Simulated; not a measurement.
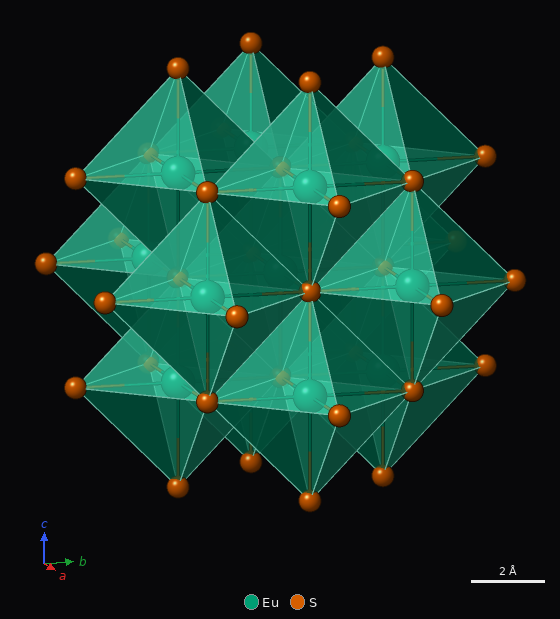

Reference structure: crystalline EuS (built on the rocksalt type). The picture is a polyhedral view of the conventional cell (4 times the calculation's cell), seen slightly off an axis. Lengths and directions refer to the drawn axes.

These are results of DFT r2SCAN, scalar-relativistic, plane waves, PAW, not measurements. Set-up: plane-wave cutoff 500 eV; k-point mesh 10 × 10 × 10; occupations gaussian; smearing width 0.05 eV; collinear spin.

Now this is done to it. The cell is strained by +1.0 % along [0 1 −1], −1.0 % along [0 1 1], none along the third axis (volume 0.0 %), the atoms keeping their fractional coordinates. No relaxation follows.

> What is the effect?

The space group (tolerance 0.01 Å) goes from Fm-3m (No. 225) to Immm (No. 71). The energy changes by less than 1 meV per atom. Pressure: 0.0 GPa before, 0.0 GPa after. The principal stresses (compression positive) are 0.6 GPa along [0 1 1], −0.6 GPa along [0 1 −1], none along the third axis. All forces vanish by symmetry. The absolute magnetisation stays at 7.14 μB per cell.

Limits of the set-up: 4f states are treated without a Hubbard U.

Run times: of two timed runs behind this (r2SCAN single point; inputs of 2 atoms), the shorter needed 12 s of wall time and the longer 42 s, on 2 threads of Arm Neoverse V2. Launch command: `dft run input.yaml --threads 2 --pin off --max-ram 2662MiB --backend cpu --events-out ev --progress --plain --runs-dir out`. The hosts were shared, and the program was a development build.
